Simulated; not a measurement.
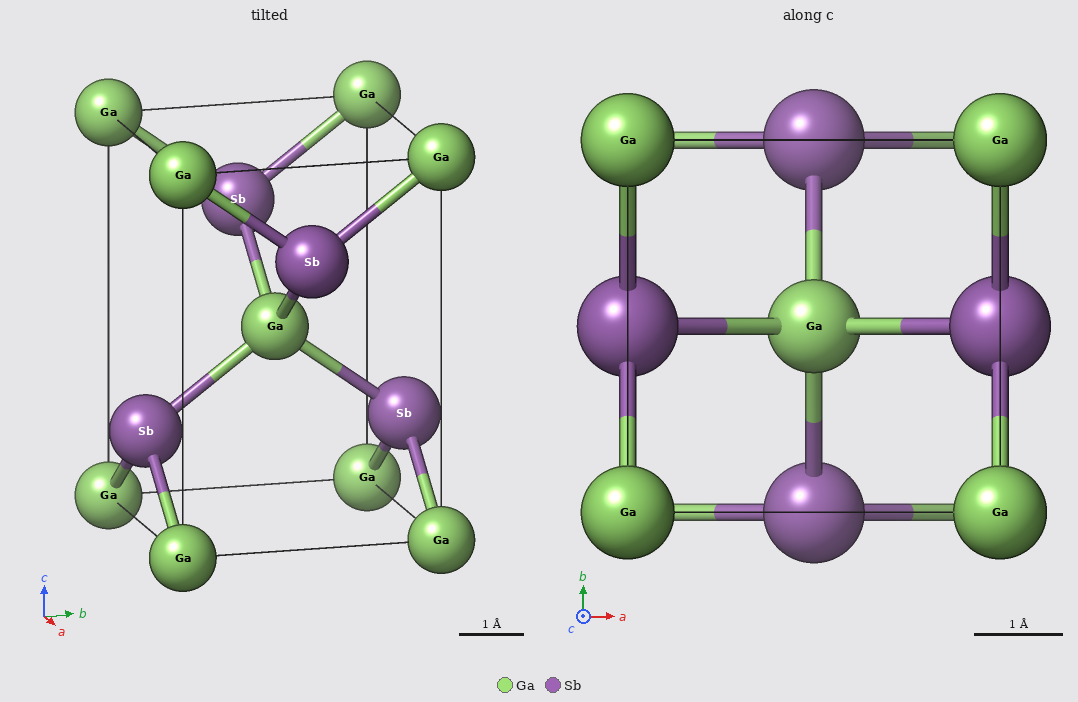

Structure drawing (ball-and-stick), viewed slightly off an axis and along the c axis. The parallelepiped is the conventional unit cell.

GaSb, space group I-4m2 (No. 119), a = 4.249 Å, b = 4.249 Å, c = 6.234 Å, α = 90.00°, β = 90.00°, γ = 90.00°. It derives from a structure type filled with these elements by a generator (whether the compound takes this form wasn't checked). The cell was then strained or its atoms displaced on purpose. A calculation with the program used it as input.

This one geometry was computed with an electronic-structure code (DFT, plane waves, PAW) at four levels of theory: PBE, HSE06, r2SCAN with spin-orbit coupling and r2SCAN. It was relaxed with r2SCAN and then strained.

Question: Which level gives the highest pressure at this volume, and what does that say about its equilibrium volume?

Answer: Highest: PBE (3.3 GPa), which points to the largest equilibrium volume. Lowest, with the smallest volume: HSE06 (1.6 GPa), r2SCAN with spin-orbit coupling (1.3 GPa) and r2SCAN (1.3 GPa). Levels within 0.5 GPa of each other can't be told apart.

Question: How does the band gap change with the level of theory?

Answer: PBE: a gap of 0.07 eV, direct; r2SCAN with spin-orbit coupling: a gap of 0.29 eV, direct; r2SCAN: a gap of 0.51 eV, direct; HSE06: a gap of 0.88 eV, direct.

Question: Collect the results in a table.

Answer:
| level | cutoff (eV) | k-mesh of the run's cell | gap (eV) | pressure (GPa) |
| --- | --- | --- | --- | --- |
| PBE | 420 | 8×8×8 | 0.07 | 3.3 |
| HSE06 | 420 | 6×6×6 | 0.88 | 1.6 |
| r2SCAN with spin-orbit coupling | 500 | 8×8×8 | 0.29 | 1.3 |
| r2SCAN | 500 | 8×8×8 | 0.51 | 1.3 |

Gaps are taken on the k-mesh, the band path or extra points of each run.

Run times: 4 timed runs behind this (inputs of 2 atoms) needed 2.3 to 27 s of wall time each, on 2 threads of AMD EPYC 7R13 (Zen 3), plus one NVIDIA H100 GPU for 2 of the runs. Among them: PBE single point, 2.3 s on 2 threads; r2SCAN single point, 5.7 s on 2 threads; HSE06 single point, 27 s on one NVIDIA H100 GPU, with 2 threads. The times give a sense of scale, and aren't a controlled comparison. The hosts were shared, and the program was a development build.
